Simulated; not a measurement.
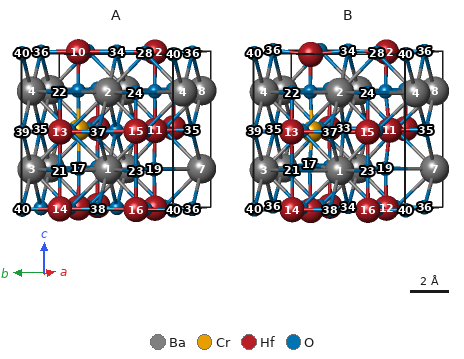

Two geometries of a defect cell of composition Ba$_{8}$CrHf$_{7}$O$_{24}$ (cell charge +1), drawn at one scale. One is the start of a relaxation, the other its converged end. A ball-and-stick model of the cell of the calculation (origin shifted), seen from a free direction.

These are results of DFT, PBEsol, PAW, plane waves, not measurements. (plane-wave cutoff 420 eV; k-point mesh 1 × 1 × 1; mesh shifted by (0.25, 0.25, 0.25); collinear spin; atoms relaxed in a fixed cell; force threshold 0.03 eV/Å; at most 80 steps)

Q: Which of the two is the end point?

A: Structure B is the relaxed one. The energy falls by 1.590 eV per cell of the calculation in 14 geometry steps. Largest force component: 2.6 eV/Å at the start, 0.012 eV/Å at the end. An O atom moves most: 0.28 Å along [1 3 1]. Largest moves by element: O 0.28 Å, Cr 0.15 Å, Hf 0.14 Å, Ba 0.09 Å. The cell stays as it was. Some distances before and after: Hf–O 2.140 → 2.534 Å, Hf–O 2.104 → 2.461 Å, Cr–O 2.059 → 1.711 Å, Hf–O 2.066 → 2.372 Å. Bond angles that change, for instance: Ba–O–Cr 89.9° → 103.0°, O–Cr–O 89.7° → 101.2°, O–Cr–O 179.1° → 168.3°. The run took 18 s on 1 × NVIDIA GB200 with 8 threads of Arm Neoverse-V2, peak memory 1.9 GiB.

Limits of the set-up: the periodic images lie only 8.3 Å apart, so the values are limited by the cell's size; the cell is charged, on a uniform background, and energies carry no finite-size correction.
